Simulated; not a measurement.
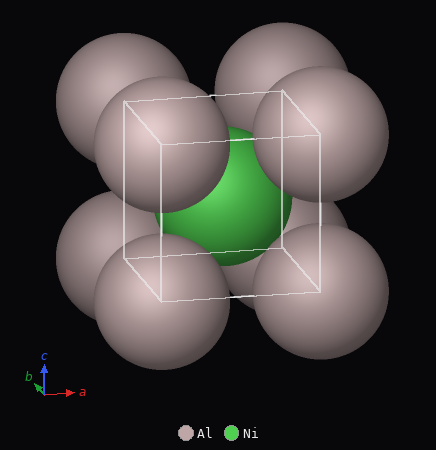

We look at a space-filling model of the crystal slightly off an axis. Atoms at the boundary of the conventional unit cell (the box) are drawn once for each face, edge or corner they touch.

AlNi, caesium chloride (CsCl, B2) type, space group Pm-3m (No. 221), a = 2.893 Å, b = 2.893 Å, c = 2.893 Å, α = 90.00°, β = 90.00°, γ = 90.00°. Origin of the cell: a structure type filled with these elements by a generator (whether the compound takes this form wasn't checked). Earlier steps of the study may have refined or changed the cell and positions. The program was used for an electronic-structure calculation on it.

This one geometry was computed with an electronic-structure code (DFT, plane waves, PAW) at three levels of theory: PBE, LDA and r2SCAN.

Question: Which level gives the highest pressure at this volume, and what does that say about its equilibrium volume?

Answer: Highest: PBE (0.0 GPa), which points to the largest equilibrium volume. Lowest, with the smallest volume: LDA (-10.3 GPa). Levels within 0.5 GPa of each other can't be told apart.

Question: How does the band gap change with the level of theory?

Answer: All levels give a metal.

Question: Collect the results in a table.

Answer:
| level | cutoff (eV) | k-mesh of the run's cell | gap (eV) | pressure (GPa) |
| --- | --- | --- | --- | --- |
| PBE | 420 | 20×20×20 | metal | 0.0 |
| LDA | 420 | 20×20×20 | metal | -10.3 |
| r2SCAN | 500 | 20×20×20 | metal | -5.1 |

Gaps are taken on the k-mesh, the band path or extra points of each run.

Wall-clock times with 2 atoms in the input: PBE single point, 31 s; LDA single point, 32 s; r2SCAN single point, 58 s. They ran on one thread of Intel Xeon at 2.7 GHz. Launch command: `dft run input.yaml --threads 1 --pin off --max-ram 2560MiB --backend cpu --events-out ev --progress --plain --runs-dir out`. The times give a sense of scale, and aren't a controlled comparison. The hosts were shared with other jobs. The program was a development build.
